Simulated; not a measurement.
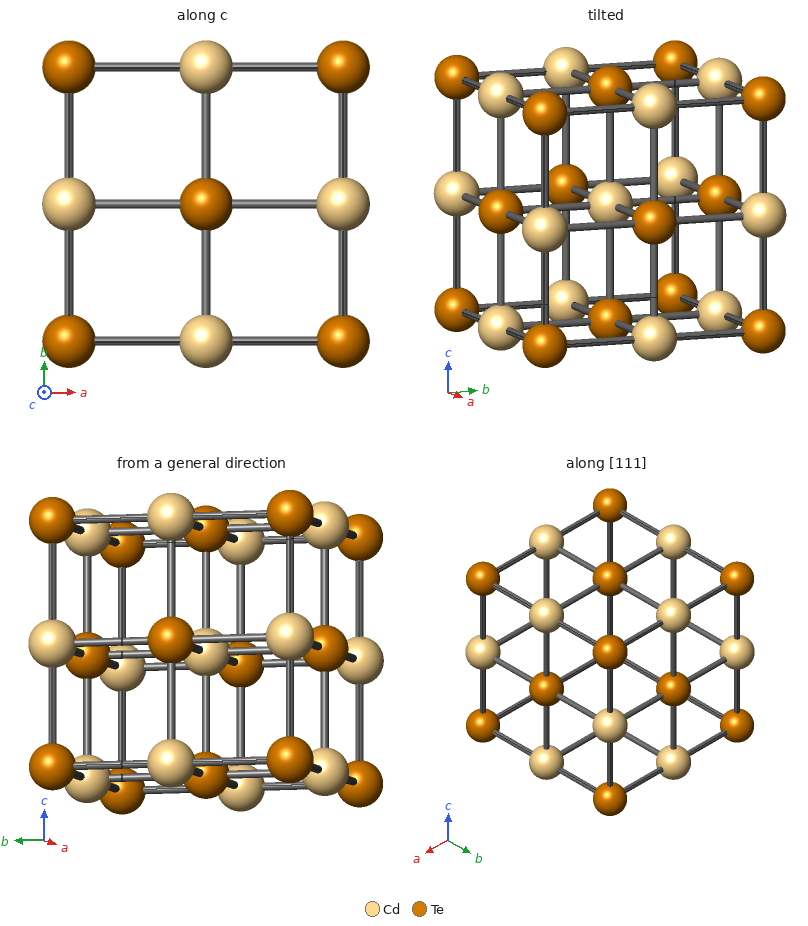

This ball-and-stick model is shown along the c axis, slightly off an axis, from a general direction and along [111]. Thin lines show the conventional unit cell, with boundary atoms drawn in all their periodic places.

Pairs joined by sticks: Cd–Te up to 3.67 Å (cut-off distances).

> What ratio of elements does the structure have?

CdTe. The cell holds 4 Cd, 4 Te, counting shared atoms by their share.

> To which lattice type does it belong?

Face-centred cubic.

> What space-group symmetry does the structure have?

Fm-3m (No. 225), with Cd on 4b and Te on 4a.

> Which known structure type is this?

Rock salt (NaCl type).

> How is Cd coordinated?

Each Cd has six Te in an octahedral arrangement.

> How do the bonded atoms link up through the crystal?

The bonds build a three-dimensional framework.

Provenance: a structure type known for this compound. The cell was then strained or its atoms displaced on purpose. The program was used for an electronic-structure calculation on it.

Cost: the PBEsol single point behind this (2 atoms in its input) needed 1.2 s of wall time on 4 threads (processor not recorded). The program was a development build.
